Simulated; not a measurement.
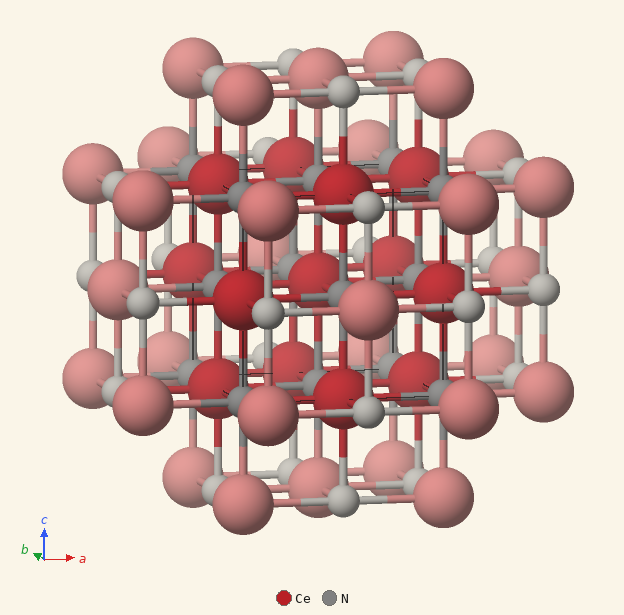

An orthographic ball-and-stick view of the structure, slightly off an axis. The conventional unit cell is drawn as a box. Bonded atoms from the next cells complete the picture, in fainter colours.

Cell dimensions are a = 5.056 Å, b = 5.056 Å, c = 5.056 Å, α = 90.00°, β = 90.00°, γ = 90.00°.

Work out the formula from the picture.

CeN. The cell holds 4 Ce, 4 N, counting shared atoms by their share.

What kind of lattice is this?

Face-centred cubic.

What does the coordination shell of N look like?

Each N has six Ce in an octahedral arrangement at about 2.5 Å.

The structure comes from a structure type known for this compound. Earlier steps of the study, as a rule a relaxation of our own, may have changed the cell and positions, so they can lie some per cent off the listed ones. A calculation with the program used it as input.

The PBE single point behind this (2 atoms in its input) took 1.1 s (wall time) on 4 threads of Intel Xeon 6975P-C (Granite Rapids), with a peak memory of 0.39 GiB. The host was shared, so the time is rough. The program was a development build.
